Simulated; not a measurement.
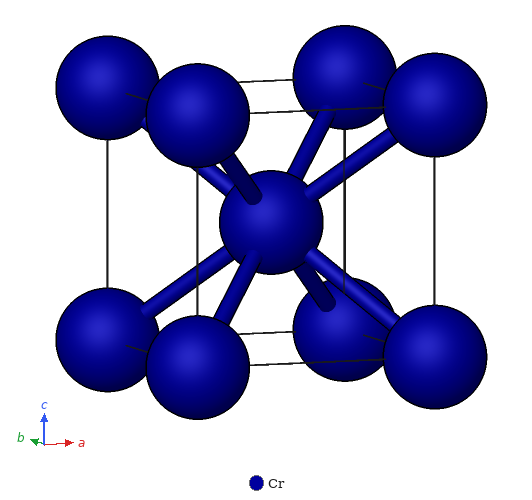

We look at a ball-and-stick model of the crystal slightly off an axis. The edges of the conventional unit cell are marked.

Cr, space group Im-3m (No. 229), a = 2.81 Å, b = 2.81 Å, c = 2.81 Å, α = 90.00°, β = 90.00°, γ = 90.00°.

Run with DFT PBEsol, scalar-relativistic, plane waves, PAW and these settings: wavefunction cutoff 600 eV, k-points about 0.16 Å⁻¹ apart, Gaussian smearing of 0.05 eV, no spin polarisation (a spin-restricted run, not always the ground state).

Is it conducting or gapped at this level?

No gap: in this calculation bands cross the Fermi level.

State the hydrostatic pressure.

The computed pressure is 0.0 GPa, close to zero.

Starting structure: the standard structure of this element. Earlier steps of the study may have refined or changed the cell and positions. It was run through an electronic-structure code as a DFT input.

Time and hardware: the PBEsol single point behind this took 0.88 s of wall time on 4 threads (processor not recorded). The program was a development build.
